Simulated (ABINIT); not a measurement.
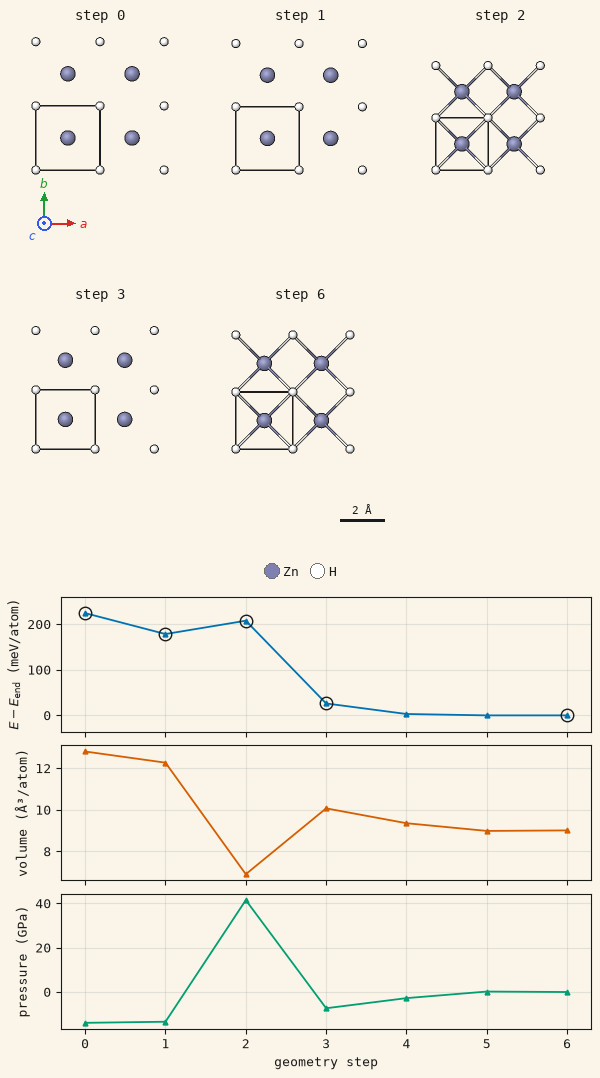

Frames of a relaxation of a crystal of ZnH (a generated structure, set up in Pm-3m), marked on the history of the run. The picture is a ball-and-stick view of the cell of the calculation, repeated 2 × 2 × 1 with one cell outlined, seen along the c axis.

The run lets cell and atoms move.

Computed with Kohn-Sham DFT of a periodic cell, LDA-Teter, JTH PAW LDA v2.0 (ABINIT).

Input file:
```
pp_dirpath "./"
pseudos "Zn.LDA_PW-JTH.xml, H.LDA_PW-JTH.xml"

acell 2.94801708 2.94801708 2.94801708 Angstrom
rprim
     1.0000000000     0.0000000000     0.0000000000
     0.0000000000     1.0000000000     0.0000000000
     0.0000000000     0.0000000000     1.0000000000
ntypat 2
znucl 30 1
natom 2
typat 1 2
chkprim 0
chksymtnons 0
tolsym 1.0e-6
xred
            1/2            1/2            1/2
            0.0            0.0            0.0

ecut 680.284656 eV
pawecutdg 47.0
ecutsm 0.5

kptopt 1
ngkpt 7 7 7
nshiftk 1
shiftk 0.0 0.0 0.0

ixc 1

nband 11
occopt 3
tsmear 0.05 eV

nstep 80
tolvrs 1.0e-10

iomode 3
prteig 0
prtebands 0
prtwf 0
prtden 0

ionmov 2
optcell 2
ntime 50
tolmxf 2.0e-5
dilatmx 1.08
```

Launched with:
```bash
abinit run.abi > log 2>&1
```

**Describe the path.**

Over 6 geometry steps the energy falls by 224 meV per atom. All forces vanish by symmetry, so only the cell relaxes. The pressure goes from −13.92 to 0.00 GPa. No atom moves by more than 0.005 Å relative to the cell. Cell: a = b = c 2.948 → 2.622 Å (−11.1 %). Volume −29.6 %. Some distances before and after: H–Zn 2.553 → 2.271 Å. The space group stays Pm-3m (No. 221). The run took 64 s on 1 thread of Intel(R) Xeon(R) 6975P-C (Granite Rapids) (shared host), peak memory 0.1 GiB. From step 0 to 1: volume −4.2 %, energy −45.9 meV per atom. From step 1 to 2: volume −43.7 %, energy +29.3 meV per atom. From step 2 to 3: volume +45.9 %, energy −182 meV per atom. From step 3 to 6: volume −10.5 %, energy −26.2 meV per atom.

Limits of the set-up: without a dispersion correction the spacing of layers or molecules that only dispersion holds together is unreliable.
